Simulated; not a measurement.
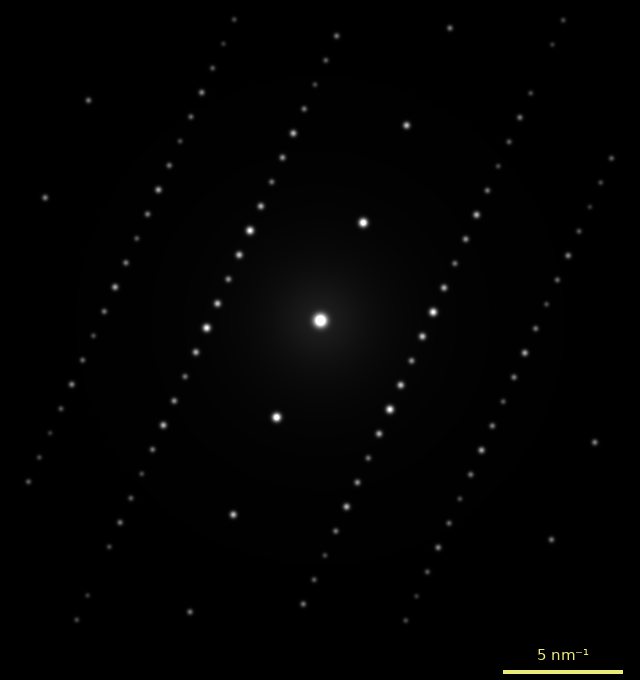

Kinematic zone-axis pattern, calculated for 100 keV electrons with B = 0.8 Å².

Candidate phases (model or computed cells):
A. Rh, space group Pm-3m (No. 221), a = 2.56 Å
B. Rh, space group P6_3/mmc (No. 194), a = 2.72 Å, c = 4.39 Å (hexagonal axes)
C. Rh, space group P6_3/mmc (No. 194), a = 2.73 Å, c = 8.90 Å (hexagonal axes)
D. Mo, space group P6_3/mmc (No. 194), a = 2.771 Å, c = 4.918 Å (hexagonal axes)

Question: Identify the phase and the zone axis.

Answer: Candidate C (Rh), along [100] or an equivalent direction. The spots form a rectangular net whose two shortest vectors correspond to d = 8.90 Å and 2.36 Å, 90.0° apart. They index as 0 0 1 (itself extinct) and 0 1 0; no zone of the other candidates with indices up to 3 has this net. Some points of the net are extinct or too weak to see.

Time and hardware: 4 timed runs behind this took 4.2 to 15 s of wall time each, on 2 threads of various Arm Neoverse and Intel Xeon processors. The hosts were shared with other jobs. The program was a development build.
